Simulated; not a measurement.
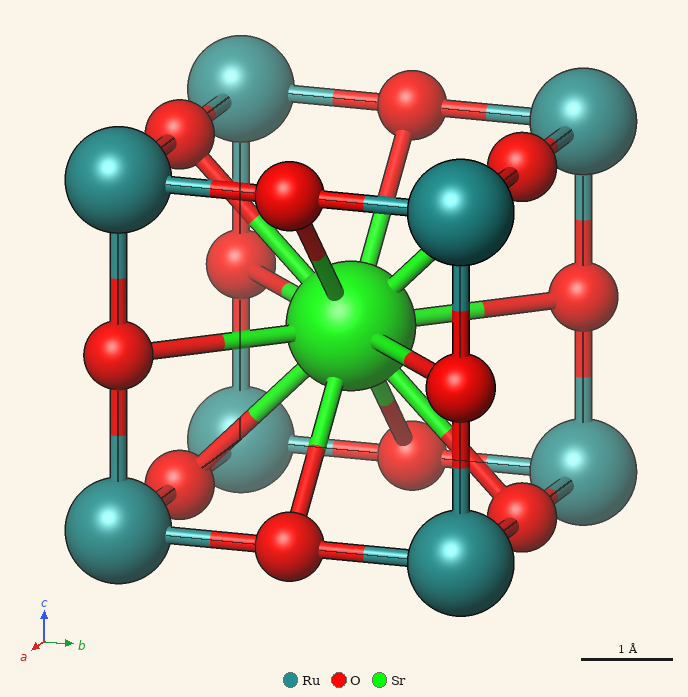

The crystal in a ball-and-stick representation, seen slightly off an axis. The frame is the simulation cell; atoms at its boundary are shown with their periodic copies.

```yaml
crystal:
  lattice:
    - [4.03964, 0.00000, 0.00000]
    - [0.00000, 4.03964, 0.00000]
    - [0.00000, 0.00000, 4.03964]
  atoms:
    - { symbol: Ru, position: [0.00000, 0.00000, 0.00000] }
    - { symbol: O, position: [0.50000, 0.00000, 0.00000] }
    - { symbol: O, position: [0.00000, 0.50000, 0.00000] }
    - { symbol: O, position: [0.00000, 0.00000, 0.50000] }
    - { symbol: Sr, position: [0.50000, 0.50000, 0.50000] }
```

The calculation used DFT, PAW plane waves, PBEsol, with a 420 eV plane-wave basis, a 6×6×6 k-point grid, Fermi-Dirac smearing of 0.036 eV, collinear spins. The state is ferromagnetic. The pressure of the cell is -13 GPa.

> What charge does Bader's analysis assign to each element?

Sr +1.61 e; Ru +1.70 e; O -1.10 e.

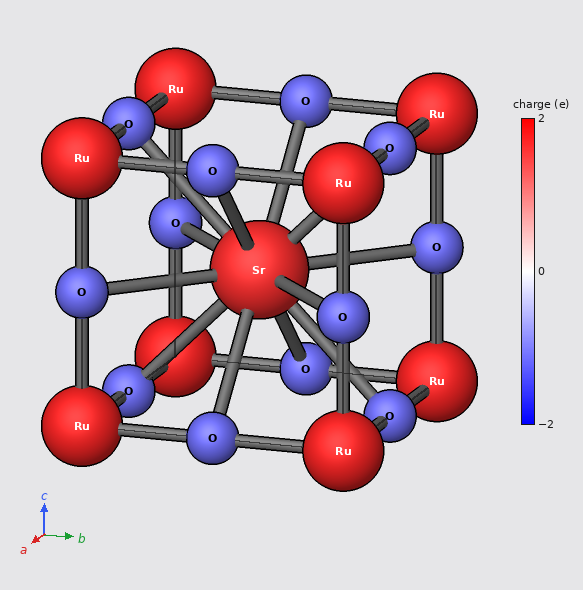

The atoms coloured by those charges.

The model is a generated cell, made by putting these elements into a known structure type (the compound may or may not exist in this form); its atoms and cell weren't optimised. A calculation with the program used it as input.

At this level of theory the cell isn't at rest (stretched, at -13 GPa), so its distances can differ from those at equilibrium, the more so the softer the solid, and its magnetic state may change on relaxation.

Run time: the run behind this (5 atoms in its input) took 42 s of wall time on one thread (processor not recorded). The program was a development build.
